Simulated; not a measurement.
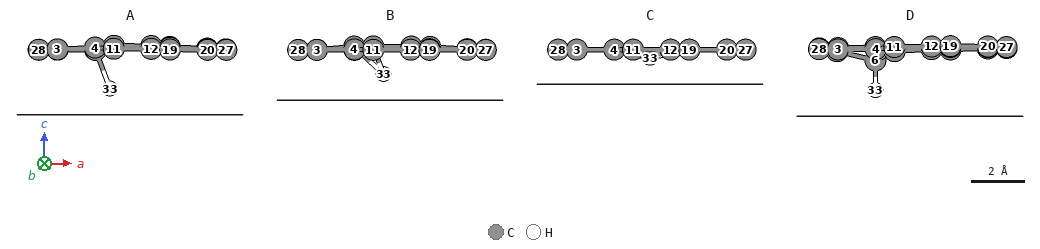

4 geometries from one relaxation of a slab of composition HC32, in shuffled order. Style: ball-and-stick. Shown: the cell of the calculation, outlined in the plane, without the vacuum (origin shifted), along the b axis.

It is H on graphene monolayer, set down by a guess. The run prepares the start of a later molecular dynamics calculation, from a guessed geometry.

These are results of an electronic-structure code, DFT PBE, scalar-relativistic, plane waves, PAW, not measurements. Set-up: plane-wave cutoff 420 eV; k-point mesh 2 × 2 × 1; occupations fermi dirac; smearing width 0.05 eV; collinear spin; atoms relaxed in a fixed cell; force threshold 0.08 eV/Å; at most 25 steps.

Q: Put them in the order of the run, from the start to the converged end.

A: C, B, A, D. They are steps 0, 4, 8, 14, at +3.996 eV per cell of the calculation, +2.271 eV per cell of the calculation, +1.135 eV per cell of the calculation relative to the last. The largest move relative to the structure's centre is that of the H atom, 1.79 Å at 47° to the normal (−c side). Largest moves by element: H 1.79 Å, C 0.41 Å. The cell doesn't change. Near-neighbour distances that change, for instance: C–H 1.526 → 3.239 Å, C–H 1.488 → 2.915 Å, C–H 1.419 → 2.073 Å, C–H 1.388 → 1.127 Å. Bond angles that change, for instance: C–C–H 167.1° → 103.5°, C–C–H 60.6° → 103.4°, C–C–C 120.0° → 114.8°. Over 14 geometry steps the energy falls by 3.996 eV per cell of the calculation. The largest force component goes from 2.1 to 0.018 eV/Å. The program noted that the starting moments weren't kept. Cost: 2.9 min on 4 threads of Intel(R) Xeon(R) Platinum 8488C (Sapphire Rapids) (shared host), peak memory 2.3 GiB.

Limits of the set-up: the program's low-accuracy preset was used.
